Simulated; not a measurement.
System: Zr, space group Fd-3m (No. 227).

Structure:
```xyz
2
Lattice="0.0000 3.0954 3.0954 3.0954 0.0000 3.0954 3.0954 3.0954 0.0000" Properties=species:S:1:pos:R:3 pbc="T T T"
Zr    0.7738    0.7738    0.7738
Zr    5.4169    5.4169    5.4169
```

Input of one of the runs behind the figure:
```
crystal:
  lattice:
    - [0.0, 3.0535557151, 3.0535557151]
    - [3.0535557151, 0.0, 3.0535557151]
    - [3.0535557151, 3.0535557151, 0.0]
  atoms:
    - { symbol: Zr, position: [0.125, 0.125, 0.125] }
    - { symbol: Zr, position: [0.875, 0.875, 0.875] }
hamiltonian:
  xc: r2scan
  pseudopotentials:
    kind: paw
    paw:
      Zr: "pseudopotentials/Zr.paw"
basis:
  ecutwfc: 500
  fft_grid_basis: typed
kpoints:
  mp_grid: { grid: [10, 10, 10], shift: [0, 0, 0] }
magnetization:
  spin_polarized: false
scf:
  occupations: { method: fermi_dirac, width: 0.1 }
  lower_state_search: "off"
output:
  stress: true
  write_density: true
  write_potential: true
  elf: true
  volumetric_format: npy
```

Launched with:
```bash
dft run input.yaml --threads 1 --pin off --max-ram 3584MiB --backend cpu --events-out ev --progress --plain --runs-dir out
```

Calculation: plane-wave DFT, scalar-relativistic PAW made under PBE with cores redone for the functional, no dispersion; the given relaxed cell is scaled uniformly, energy at zero smearing counts from the unscaled cell, pressure at the given Fermi-Dirac smearing is positive in compression. Level: r2SCAN, no spin polarisation.

- wave cutoff: 500 eV
- smearing width: 0.1 eV
- k mesh: 10×10×10

V(given) is 29.66 Å³/atom; the printed pressures vanish at a volume slightly off the minimum of the energy fit, as a finite basis (Pulay stress) and smearing make them.

Describe the result: the energy change per atom and pressure against V/V(given). The V/V(given) takes the values 0.88, 0.92, 0.96, 1.00, 1.04, 1.08, 1.12.

A third-order Birch–Murnaghan fit gives V0 = 29.53 Å³/atom, B0 = 37.4 GPa. The energy change per atom is 53.28 meV at V/V(given) 0.88 and 46.49 meV at 1.12; the lowest computed point is at V/V(given) 1.00 (0.00 meV). The pressure falls from 5.56 GPa at V/V(given) 0.88 to −3.33 GPa at 1.12, and changes sign near 1.00.

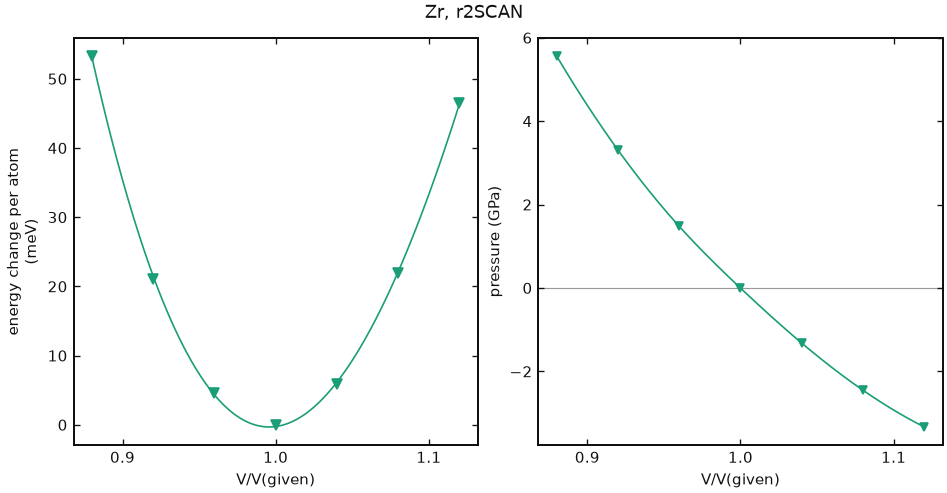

Time and hardware: 7 timed runs behind this (r2SCAN equation of state; inputs of 2 atoms) needed 7.9 to 14 s of wall time each (median 11 s), on one thread of Intel Xeon Platinum 8259CL (Skylake/Cascade Lake). The hosts were shared, and the program was a development build.
